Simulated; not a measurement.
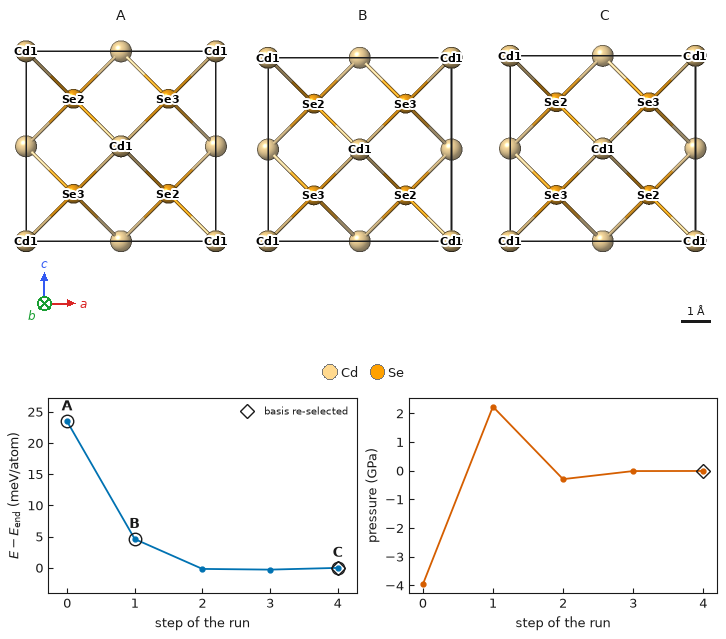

Frames of a relaxation of crystalline CdSe₂ (built on the CaF2-225 type type), marked on the history of the run. The picture is a ball-and-stick view of the conventional cell (4 times the calculation's cell), seen along the b axis. Lengths and directions refer to the drawn axes.

These are results of DFT, PBEsol, plane waves, PAW, not measurements. (plane-wave cutoff 420 eV; k-point mesh 6 × 6 × 6; occupations fermi dirac; smearing width 0.03 eV; no spin polarisation; cell and atoms relaxed; force threshold 0.01 eV/Å; at most 120 steps)

**Describe the path.**

No atom moves by more than 0.005 Å relative to the cell. The volume changes by −6.9 %, with a = b = c 6.747 → 6.588 Å (−2.4 %). Near-neighbour distances that change, for instance: Cd1–Se2 2.921 → 2.853 Å. The space group stays Fm-3m (No. 225). Over 3 accepted moves (4 points after the start) the energy falls by 23.5 meV per atom. All forces vanish by symmetry, so only the cell relaxes. The pressure goes from −3.96 to −0.01 GPa. The SCF was repeated once at an unchanged geometry on a basis and grid sized afresh for the cell, which shifted the energy by 0.3 meV per atom at most. The run took 20 s on 2 threads of Intel(R) Xeon(R) Processor @ 2.50GHz (Skylake/Cascade Lake) (shared host), peak memory 0.39 GiB. Energy changes below include the shifts from bases selected anew. From step 0 to 1: volume −9.8 %, energy −18.8 meV per atom. From step 1 to 4: volume +3.2 %, energy −4.6 meV per atom.
